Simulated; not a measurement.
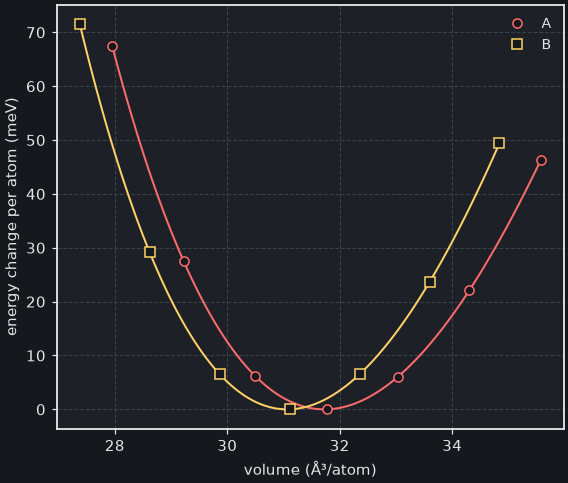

The figure compares two calculations of the energy against volume, each curve from its own zero. The first is for Se, space group Fd-3m (No. 227).

The cell holds 2 atoms.

Method: plane-wave DFT, scalar-relativistic PAW made under PBE with cores redone for the functional, no dispersion; the given relaxed cell is scaled uniformly, energy at zero smearing counts from the unscaled cell, pressure at the given Fermi-Dirac smearing is positive in compression. Level: PBE, no spin polarisation.

- wave cutoff: 420 eV
- smearing width: 0.1 eV
- k mesh: 10×10×10

In the second, the level changes from PBE to r2SCAN, each curve being scaled from that level's own relaxed cell. The second calculation uses wave cutoff 500 eV.

Which of A and B is the second calculation, and what did the change do?

B. The equilibrium volume falls from 31.73 to 31.07 Å³/atom (−2.1 %) and the bulk modulus rises from 38.7 to 42.1 GPa (+8.8 %).

V0 and the bulk modulus come from third-order Birch–Murnaghan fits.

Wall-clock times with 2 atoms in the input: PBE equation of state (7 runs), 3.6 to 5.3 s each; r2SCAN equation of state (7 runs), 7.8 to 14 s each. They ran on one thread of Intel Xeon Platinum 8259CL (Skylake/Cascade Lake). This isn't a like-for-like benchmark. The hosts were shared, so the times are rough. The program was a development build.
